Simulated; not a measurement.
GaAs

Input

```
crystal:
  lattice:
    - [0.0, 2.8330850941, 2.7622579668]
    - [2.8330850941, 0.0, 2.7622579668]
    - [2.8330850941, 2.8330850941, 0.0]
  atoms:
    - { symbol: Ga, position: [0.0, 0.0, 0.0] }
    - { symbol: As, position: [0.25, 0.25, 0.25] }
kpoints:
  mp_grid: { grid: [6, 6, 6] }
  band_path:
    path:
      - [0.0, 0.0, 0.0]
      - [-0.5, -0.5, 0.0]
      - [-0.375, -0.375, 0.25]
      - [-0.375, 0.0, 0.375]
      - [0.0, 0.0, 0.5]
      - [-0.5, -0.25, 0.25]
    npoints: 1
hamiltonian:
  xc: hse06
scf:
  occupations: { method: fixed }
  n_extra_bands: 4
output:
  forces: true
  stress: true
  eigenvalues: true
  write_density: true
  write_potential: true
  elf: true
  volumetric_format: npy
```

Command:

```sh
dft run input.yaml --threads 2 --pin off --max-ram 2211MiB --backend cpu --events-out ev --progress --plain --runs-dir out
```

Below, planes, directions and counts refer to the conventional cell (a = 4.01 Å, b = 4.01 Å, c = 5.52 Å, α = 90.00°, β = 90.00°, γ = 90.00°).

Space group I-4m2; started from the zincblende prototype, which need not be the ambient phase; changed on purpose from its base cell (uniaxial z strain -2.5%); computed pressure about 3 GPa in this cell.

Computed with DFT, HSE06, plane waves, PAW.

**What will maps of the valence pseudo-density and electron localisation function show?**

Ga–As (2.43 Å): ρ at the midpoint is about 0.52 e/Å³; the ELF peaks at about 0.80 between the atoms; a shared electron pair.

**Metal or insulator at this level of theory?**

It is gapped, with a Kohn–Sham gap of 1.5 eV at the computed k-points, an upper bound to the gap of this method.

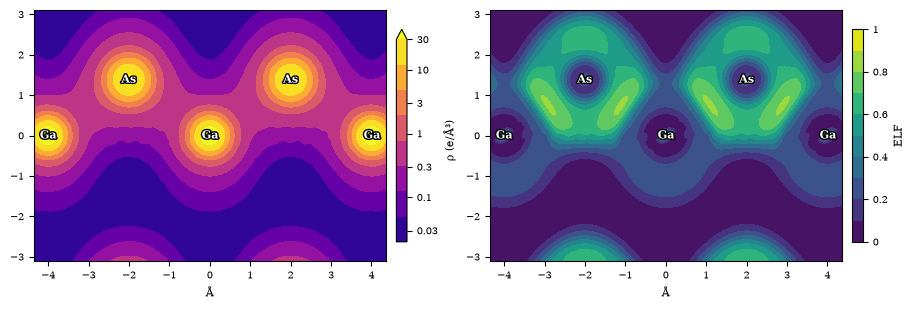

Computed valence pseudo-density and electron localisation function on the (100) plane of the conventional cell, in this order. 

In a PAW calculation such maps are meaningful between the atoms, not at the nuclei.

The HSE06 single point behind this (2 atoms in its input) took 4.1 min of wall time on 2 threads (processor not recorded). The program was a development build.
